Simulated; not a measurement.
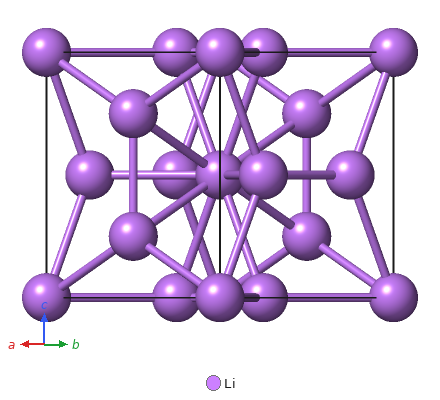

The structure, seen along [110]; the drawing may span several cells.

Structure (in its standard cell), coordinates from a relaxation with DFT, RPBE, plane waves (420 eV) with PAW, scalar-relativistic; the starting structure was generated, so it need not be a known form of this composition:

```
Li
1.0
     5.52762    0.00000    0.00000
     0.00000    5.52762    0.00000
     0.00000    0.00000    5.52762
Li
8
Direct
  0.00000 0.00000 0.00000
  0.50000 0.50000 0.50000
  0.25000 0.00000 0.50000
  0.75000 0.00000 0.50000
  0.50000 0.25000 0.00000
  0.50000 0.75000 0.00000
  0.00000 0.50000 0.25000
  0.00000 0.50000 0.75000
```

### Predict the [110] zone-axis pattern (200 kV, kinematic, B = 1 Å²).

The spots form a rectangular net whose two shortest vectors correspond to d = 3.91 Å and 2.76 Å, 90.0° apart. They are 1 -1 0 (itself too weak to see) and 0 0 2. The pattern has symmetry 2mm. A glide plane extinguishes reflections such as 1 -1 -1, 1 -1 1, 2 -2 -1; a screw axis and a glide plane both extinguish reflections such as 0 0 1, 0 0 3, 0 0 5; reflections such as 1 -1 0, 2 -2 0, 1 -1 -4 are allowed by the space group alone, but for these atoms absent or too weak to see.

Strongest reflections with d > 0.91 Å, one of each family (|F|² from tabulated Gaussian fits of the electron scattering factors, times a small damping for the curvature of the Ewald sphere):

```
   hkl  d (Å)  I (strongest = 100)
 0 0 2  2.764                  100
1 -1 2  2.257                   51
 0 0 4  1.382                   38
2 -2 2  1.596                   15
4 -4 0  0.977                   11
3 -3 2  1.178                    5
```

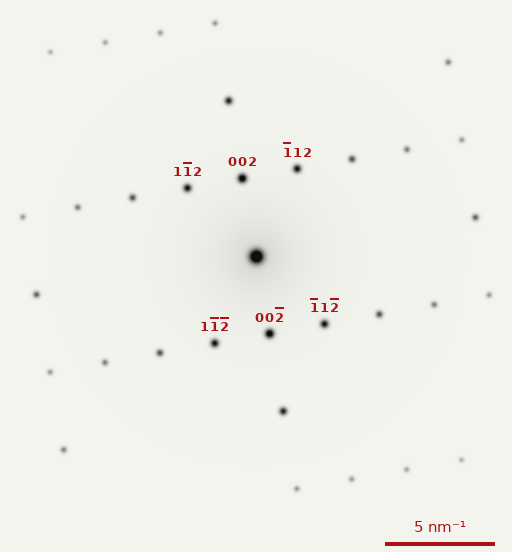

Calculated pattern, seen from the source side with [110] pointing towards the source.

The RPBE relaxation behind this (8 atoms in its input) took 12 s of wall time on 4 threads of Intel Xeon Platinum 8259CL (Skylake/Cascade Lake), with a peak memory of 0.48 GiB. Launch command: `dft run input.yaml --threads 4 --pin off --max-ram 8192MiB --backend cpu --events-out ev --progress --plain --runs-dir out`. The host was shared with other jobs. The program was a development build.
